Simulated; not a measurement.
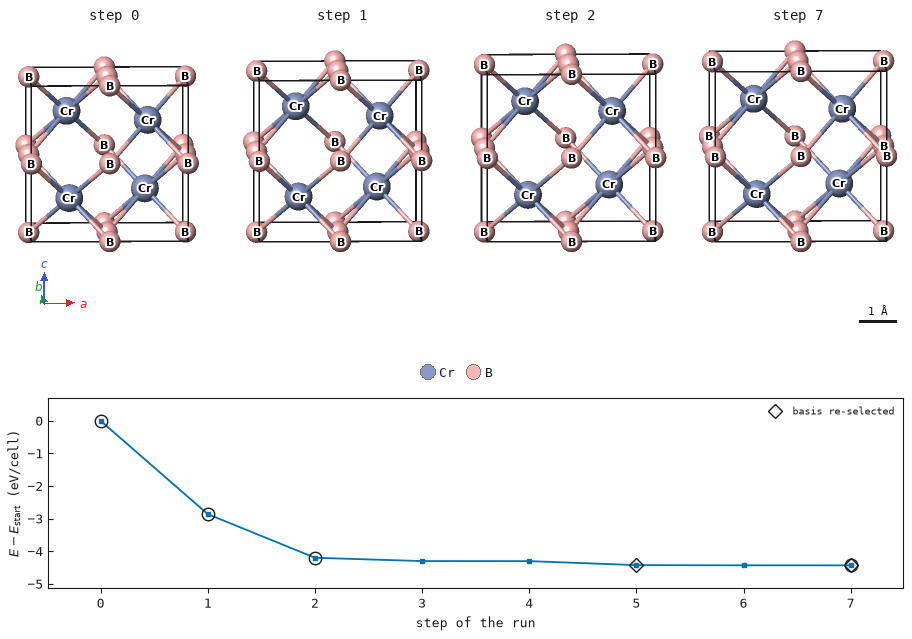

Frames of a relaxation of crystalline Cr2B3 (a generated structure, set up in Pn-3m) (coarse preliminary run), marked on the history of the run. The picture is a ball-and-stick view of the cell of the calculation, seen from a free direction.

All numbers below come from DFT PBE, scalar-relativistic, plane waves, PAW.

Input file:
```yaml
crystal:
  lattice:
    - [4.32050943, 0.0, 0.0]
    - [0.0, 4.32050943, 0.0]
    - [0.0, 0.0, 4.32050943]
  atoms:
    - { symbol: Cr, position: [0.25, 0.25, 0.25], spin: 3.0 }
    - { symbol: Cr, position: [0.25, 0.75, 0.75], spin: 3.0 }
    - { symbol: Cr, position: [0.75, 0.75, 0.25], spin: 3.0 }
    - { symbol: Cr, position: [0.75, 0.25, 0.75], spin: 3.0 }
    - { symbol: B, position: [0.5, 0.0, 0.0] }
    - { symbol: B, position: [0.5, 0.0, 0.5] }
    - { symbol: B, position: [0.0, 0.5, 0.0] }
    - { symbol: B, position: [0.5, 0.5, 0.0] }
    - { symbol: B, position: [0.0, 0.5, 0.5] }
    - { symbol: B, position: [0.0, 0.0, 0.5] }
basis:
  ecutwfc: 420
kpoints:
  mp_grid: { grid: [4, 4, 4] }
hamiltonian:
  xc: pbe
scf:
  occupations: { method: gaussian, width: 0.1 }
  lower_state_search: "off"
output:
  forces: true
  stress: true
  eigenvalues: true
  populations: true
magnetization:
  spin_polarized: true
relax:
  adjacent_minimum: "off"
  f_tol: 0.04
  max_steps: 70
  cell: { stress_tol: 0.4 }
```

Command:
```bash
dft run input.yaml --threads 1 --pin off --max-ram 2560MiB --backend cpu --events-out ev --progress --plain --runs-dir out
```

Describe the path.

Over 5 accepted moves (7 points after the start) the energy falls by 4.430 eV per cell of the calculation. All forces vanish by symmetry, so only the cell relaxes. Pressure: 72.96 GPa at the start and 0.19 GPa at the end. At 2 points the geometry stayed and the basis and grid were re-selected for the new cell (energy shift of 0.123 eV per cell of the calculation at most each time). No atom moves by more than 0.005 Å relative to the cell. The volume changes by +30.1 %, with a = b = c 4.321 → 4.716 Å (+9.2 %). Among the contacts that change: Cr1–B10 1.871 → 2.042 Å. The space group stays Pn-3m (No. 224). From step 0 to 1: volume +10.8 %, energy −2.861 eV per cell of the calculation. From step 1 to 2: volume +11.5 %, energy −1.336 eV per cell of the calculation. From step 2 to 7: volume +5.3 %, energy −0.233 eV per cell of the calculation.

| step | E − E(0), meV/atom | pressure, GPa | volume, Å³/atom | note |
| --- | --- | --- | --- | --- |
| 0 | 0.00 | 72.96 | 8.065 |  |
| 1 | -286.08 | 35.72 | 8.934 |  |
| 2 | -419.65 | 8.46 | 9.960 |  |
| 3 | -429.88 | 1.07 | 10.328 |  |
| 4 | -429.99 | 0.02 | 10.385 |  |
| 5 | -442.31 | 1.84 | 10.385 | same geometry, new basis |
| 6 | -442.84 | 0.19 | 10.489 |  |
| 7 | -442.95 | 0.19 | 10.489 | same geometry, new basis |

Time and hardware: the PBE cell relaxation behind this (10 atoms in its input) needed 2.2 min (wall time) on one thread of Intel Xeon at 2.5 GHz (Skylake/Cascade Lake), with a peak memory of 0.46 GiB. The host was shared, and the program was a development build.
